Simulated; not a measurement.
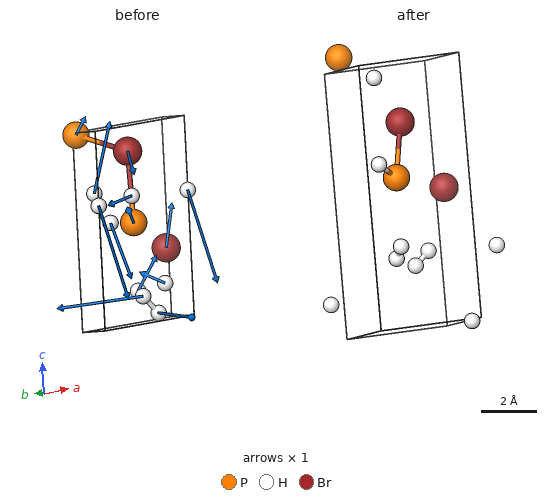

The structure of a crystal of PH₄Br (built on the ScNi4Sn-216 type type) before (left) and after (right) a relaxation, at one scale. The blue arrows give the displacements (the part carried along by the change of the cell is left out), at their true length.

Style: ball-and-stick. Shown: the cell of the calculation, reduced to other axes, from a free direction. Lengths and directions refer to the drawn axes.

Case: shaken.

These are results of DFT, PBEsol, plane waves, PAW, not measurements. (plane-wave cutoff 420 eV; k-point mesh 6 × 6 × 6; occupations fermi dirac; smearing width 0.05 eV; no spin polarisation; cell and atoms relaxed; force threshold 0.01 eV/Å; at most 120 steps)

Q: Describe what moved and what it gained.

A: The relaxation stopped without meeting its thresholds, so the last structure isn't shown to be converged. The energy falls by 1150 meV per atom in 100 accepted moves (119 points after the start). The largest force component goes from 1.9 to 0.011 eV/Å. The pressure goes from 3.49 to 0.00 GPa. The line search rejected the trial steps at points 29, 38, 41, 43, 53, 59, 64, 72 and more of the run, counted from 0. The SCF was repeated twice at an unchanged geometry on a basis and grid sized afresh for the cell, which shifted the energy by 17.7 meV per atom at most. An H atom moves most relative to the cell: 3.99 Å along [1 1 −1]. By element the largest moves are H 3.99 Å, Br 1.69 Å, P 0.92 Å. Cell: a 4.297 → 4.727 Å (+10.0 %), b 4.304 → 5.131 Å (+19.2 %), c 7.534 → 9.865 Å (+30.9 %), α 75.2° → 81.6°, β 74.7° → 80.9°, γ 60.9° → 65.4°. Volume +84.3 %. Among the contacts that change: H–H 0.964 → 6.248 Å, Br–P 2.602 → 4.489 Å, Br–P 2.508 → 4.143 Å, Br–P 2.859 → 4.453 Å. New near contacts form: H–H (1.09 → 0.76 Å), H–H (1.18 → 0.76 Å), H–P (2.23 → 1.43 Å), H–P (2.25 → 1.44 Å). Near contacts open: Br–P (2.51 → 4.14 Å), Br–P (2.57 → 3.58 Å), Br–P (2.60 → 4.49 Å). Bond angles that change, for instance: Br–P–Br 121.2° → 103.3°. The space group stays P1 (No. 1). Cost: 4.8 min on 1 × NVIDIA H100 80GB HBM3 with 2 threads of AMD EPYC 7R13 Processor (Zen 3), with other jobs on the host, peak memory 1.4 GiB.
